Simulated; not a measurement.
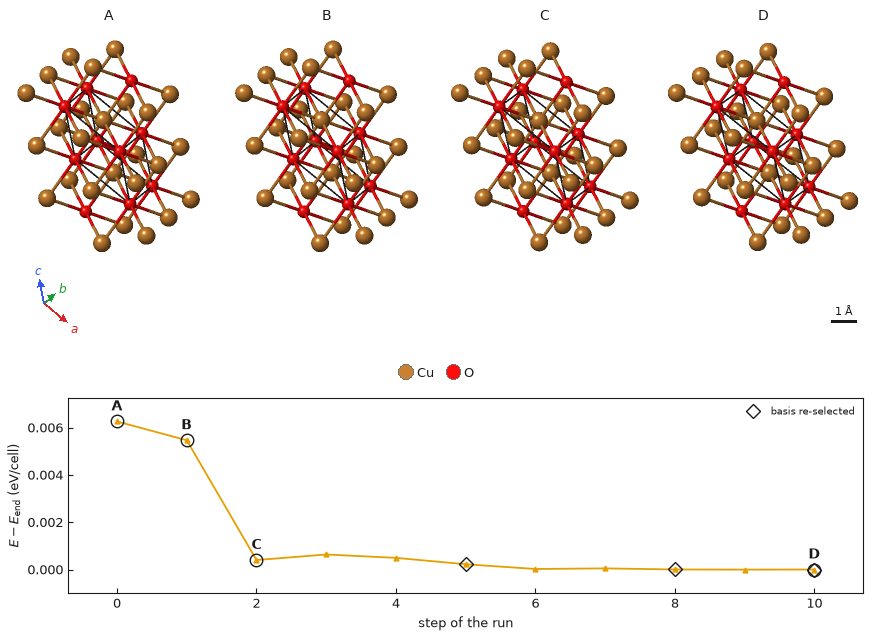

Frames of a relaxation of solid CuO (a generated structure, set up in I4/mmm), marked on the history of the run. The picture is a ball-and-stick view of the cell of the calculation, seen slightly off an axis.

All numbers below come from an electronic-structure code, DFT PBE, scalar-relativistic, plane waves, PAW. Set-up: plane-wave cutoff 420 eV; k-point mesh 26 × 26 × 26; occupations gaussian; smearing width 0.1 eV; no spin polarisation; cell and atoms relaxed; force threshold 0.01 eV/Å; at most 80 steps.

### What happens along the run?

After 7 accepted moves (10 points after the start) the energy has fallen by 6.3 meV per cell of the calculation. All forces vanish by symmetry, so only the cell relaxes. The pressure goes from −0.37 to 0.00 GPa. At 3 points the geometry stayed and the basis and grid were re-selected for the new cell (energy shift of 0.3 meV per cell of the calculation at most each time). The atoms keep their places relative to the cell (all moves are under 0.005 Å). The drawn cell changes as follows: a = b = c 2.981 → 3.001 Å (+0.7 %), α 118.0° → 120.0°, β 118.0° → 120.0°, γ 93.5° → 90.0°; the volume changes by −0.7 %. Among the contacts that change: Cu–O 2.043 → 2.121 Å, Cu–O 2.170 → 2.123 Å. The space group (tolerance 0.01 Å) goes from I4/mmm (No. 139) to Fm-3m (No. 225). The run took 5 min on 1 thread of Arm Neoverse V1 (shared host), peak memory 0.69 GiB. Energy changes below include the shifts from bases selected anew. From step 0 to 1: volume −0.2 %, energy −0.8 meV per cell of the calculation. From step 1 to 2: volume −0.7 %, energy −5.1 meV per cell of the calculation. From step 2 to 10: volume +0.2 %, energy −0.4 meV per cell of the calculation.
